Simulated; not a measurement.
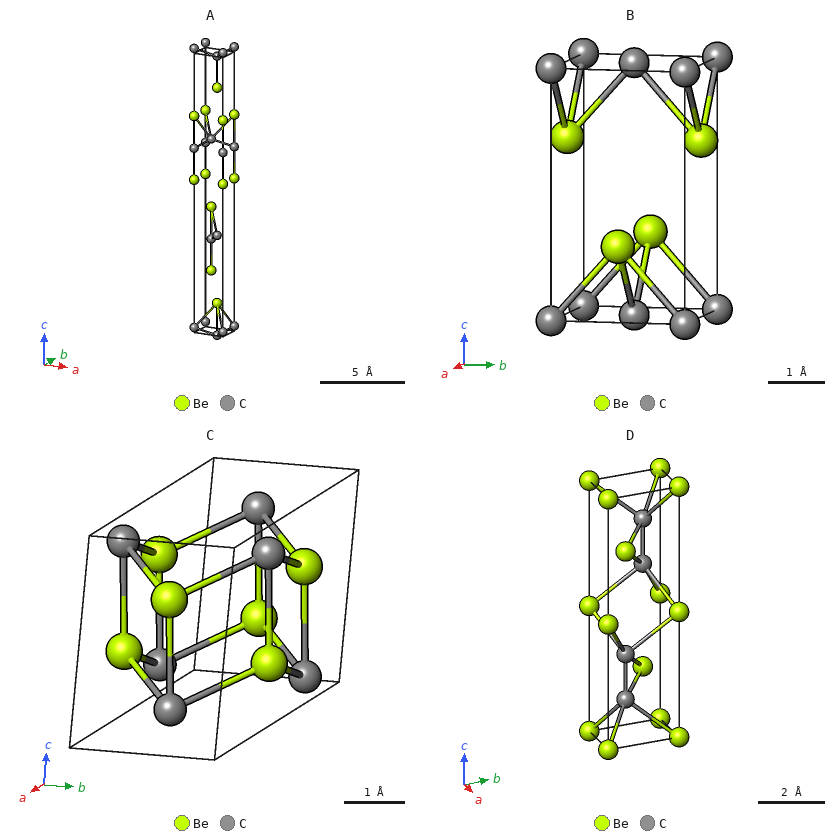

Four structures of BeC, each relaxed to rest (conventional cells in solid outline, small ones repeated, each panel with its own scale). Method: DFT PBE, scalar-relativistic, plane waves, PAW, without spin polarisation.

Question: Name the structure in each panel.

Answer: A: 12 atoms a cell on a rhombohedral (trigonal R) lattice, R3m; B: 4 atoms a cell on a primitive tetragonal lattice, P4/nmm; C: 8 atoms a cell on a base-centred monoclinic lattice, C2/m; D: 8 atoms a cell on a primitive hexagonal lattice, P6_3/mmc.

Question: Rank them by energy, lowest first.

Answer: C, then D (+55 meV/atom), A (+117 meV/atom) and B (+773 meV/atom), energies at zero smearing.

Question: Collect the results in a table.

Answer:
| panel | structure | E − E(lowest) (meV/atom) | volume (Å³/atom) | gap (eV) |
| --- | --- | --- | --- | --- |
| C | C2/m | 0 | 6.7 | metal |
| D | P6_3/mmc | 55 | 7.1 | metal |
| A | R3m | 117 | 7.5 | metal |
| B | P4/nmm | 773 | 7.2 | metal |

Some of these may be structure types tried for this composition rather than known phases, and the most stable form need not be among them. Gaps are taken on the k-mesh, the band path or extra points of each run.

Cost: 4 timed runs behind this (PBE cell relaxation; inputs of 4 to 8 atoms) took 36 s to 2.3 min of wall time each, on one thread of various Arm Neoverse and Intel Xeon processors. Launch command of the longest: `dft run input.yaml --threads 1 --pin off --max-ram 2560MiB --backend cpu --events-out ev --progress --plain --runs-dir out`. The hosts were shared, and the program was a development build.
